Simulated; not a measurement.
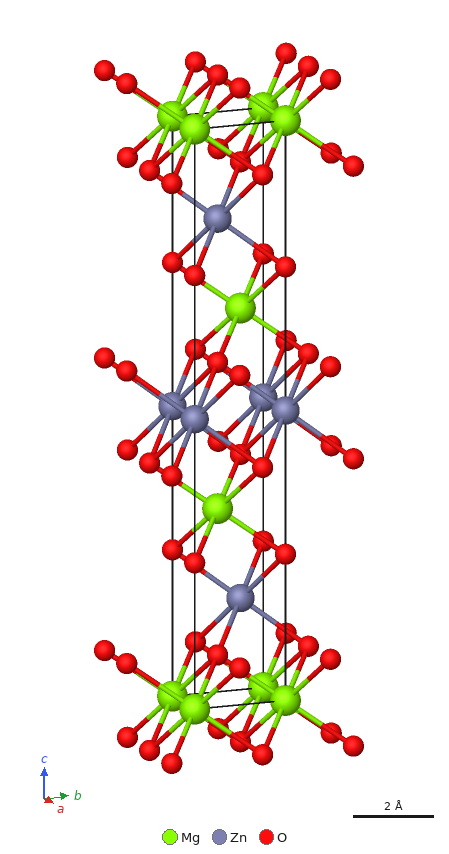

Crystal structure, ball-and-stick style, seen slightly off an axis. The lines enclose the conventional unit cell; boundary atoms appear with their images. Some atoms of the next cells are drawn as well.

MgZnO2, space group R-3m (No. 166), a = 3.00 Å, b = 3.00 Å, c = 14.62 Å, α = 90.00°, β = 90.00°, γ = 120.00°.

Theory: difference of finished runs, DFT, PBE, plane waves, PAW. Numerical settings: a cutoff energy of 420 eV.

### Is it conducting or gapped at this level?

A semiconductor at this level, with a gap of 2.68 eV.

Starting structure: a structure type filled with these elements by a generator (whether the compound takes this form wasn't checked). Earlier steps of the study may have refined or changed the cell and positions. It was run through an electronic-structure code as a DFT input.
